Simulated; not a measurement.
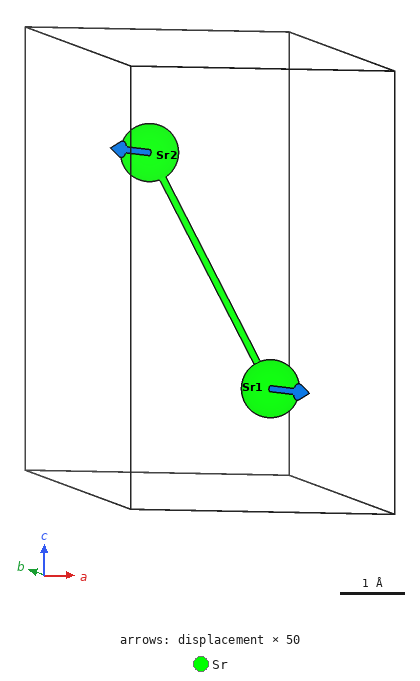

This is a relaxation of a crystal of Sr (built on the N_62 type). The starting structure is drawn; blue arrows show the displacements (the part carried along by the change of the cell is left out), 50 times their true length.

A ball-and-stick model of the cell of the calculation, seen slightly off an axis.

Case: N type (Pnma, No. 62).

Theory: DFT PBE, scalar-relativistic, plane waves, PAW. (plane-wave cutoff 420 eV; k-point mesh 16 × 16 × 8; occupations gaussian; smearing width 0.1 eV; no spin polarisation; cell and atoms relaxed; force threshold 0.01 eV/Å; at most 80 steps)

> What did the optimiser do to the structure, and how much energy did it gain?

The largest moves relative to the cell, 0.016 Å, are those of Sr1 and Sr2. Sr1 goes along [1 −1 0]. Cell: a = b 4.216 → 4.267 Å (+1.2 %), c 7.118 → 7.022 Å (−1.3 %). Volume +1.1 %. Among the contacts that change: Sr1–Sr1 4.199 → 4.255 Å, Sr1–Sr1 (another image) 4.216 → 4.267 Å, Sr1–Sr2 4.321 → 4.290 Å, Sr1–Sr2 (another image) 4.288 → 4.283 Å. The space group, which depends on the tolerance, stays Cmcm (No. 63). The energy falls by 2.2 meV per atom in 2 accepted moves (3 points after the start). Largest force component: 0.0079 eV/Å at the start, 0.00057 eV/Å at the end. Pressure: 0.14 GPa at the start and 0.00 GPa at the end. The SCF was repeated once at an unchanged geometry on a basis and grid sized afresh for the cell, which shifted the energy by less than 0.05 meV per atom at most.

Timing: the PBE cell relaxation behind this (2 atoms in its input) took 55 s of wall time on one thread (processor not recorded). The program was a development build.
